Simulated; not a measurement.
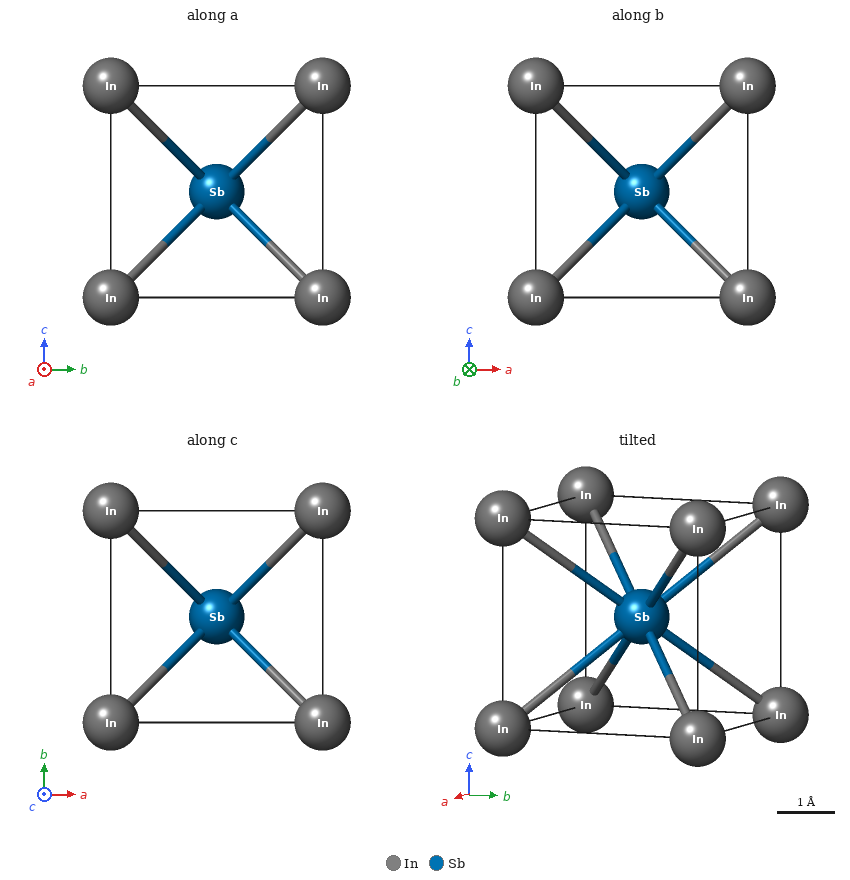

A ball-and-stick rendering, viewed along the a axis, along the b axis, along the c axis and slightly off an axis. Thin lines show the conventional unit cell, with boundary atoms drawn in all their periodic places.

Lattice parameters: a = 3.7690 Å, b = 3.7690 Å, c = 3.7690 Å, α = 90.000°, β = 90.000°, γ = 90.000°.

Q: Turn the picture into a CIF with its space group and independent sites.

A:
```cif
data_structure
_symmetry_space_group_name_H-M 'P m -3 m'
_symmetry_Int_Tables_number 221
_cell_length_a 3.7690
_cell_length_b 3.7690
_cell_length_c 3.7690
_cell_angle_alpha 90.000
_cell_angle_beta 90.000
_cell_angle_gamma 90.000
_cell_volume 53.54
loop_
_atom_site_label
_atom_site_type_symbol
_atom_site_symmetry_multiplicity
_atom_site_Wyckoff_symbol
_atom_site_fract_x
_atom_site_fract_y
_atom_site_fract_z
_atom_site_occupancy
In1 In 1 a 0.0000 0.0000 0.0000 1
Sb1 Sb 1 b 0.5000 0.5000 0.5000 1
```

The structure comes from a structure type filled with these elements by a generator (whether the compound takes this form wasn't checked). Earlier steps of the study may have refined or changed the cell and positions. It was run through an electronic-structure code as a DFT input.

The PBE band structure behind this (2 atoms in its input) took 2.6 s of wall time on 2 threads of Intel Xeon Platinum 8375C (Ice Lake), with a peak memory of 0.4 GiB. Launch command: `dft run input.yaml --threads 2 --pin off --max-ram 2211MiB --backend cpu --events-out ev --progress --plain --runs-dir out`. The host was shared, and the program was a development build.
